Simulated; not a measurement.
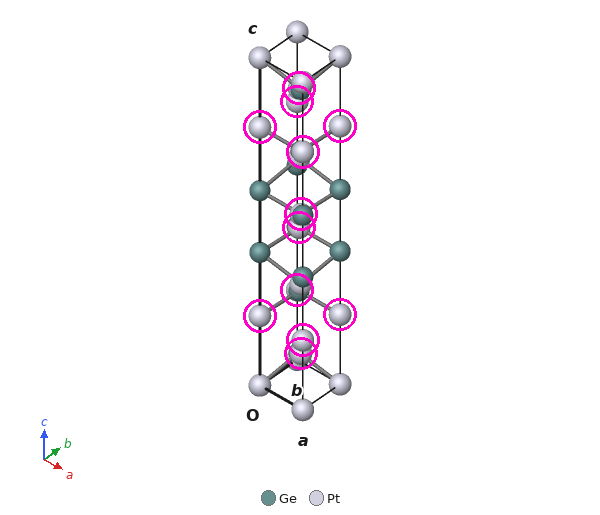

Crystal: Ge₂Pt₃, coordinates from a relaxation with the program, DFT PBE, scalar-relativistic, plane waves, PAW; the starting structure was generated, so it need not be a known form of this composition. One unit cell; the ringed atoms, with their copies on corners, edges and faces, form one crystallographic orbit. Symmetry computed with spglib at a tolerance of 0.002 Å; standard conventional cell.

a = 4.042 Å, b = 4.042 Å, c = 17.689 Å, α = 90.00°, β = 90.00°, γ = 120.00°; space group No. 166, R-3m, hexagonal axes.

Question: Which Wyckoff position do the ringed atoms fill?

Answer: Pt on 6c, site symmetry 3m: 36 operations a cell over 6 that keep the site give 6 atoms, with 1 free parameter.

Question: One of them lies at (1/3, 2/3, 0.879). List the coordinates of all.

Answer: (1/3, 2/3, 0.879); (0, 0, 0.788); (0, 0, 0.212); (2/3, 1/3, 0.121); (2/3, 1/3, 0.546); (1/3, 2/3, 0.454).

The PBE cell relaxation behind this (5 atoms in its input) took 6.6 min (wall time) on one thread (processor not recorded). The program was a development build.
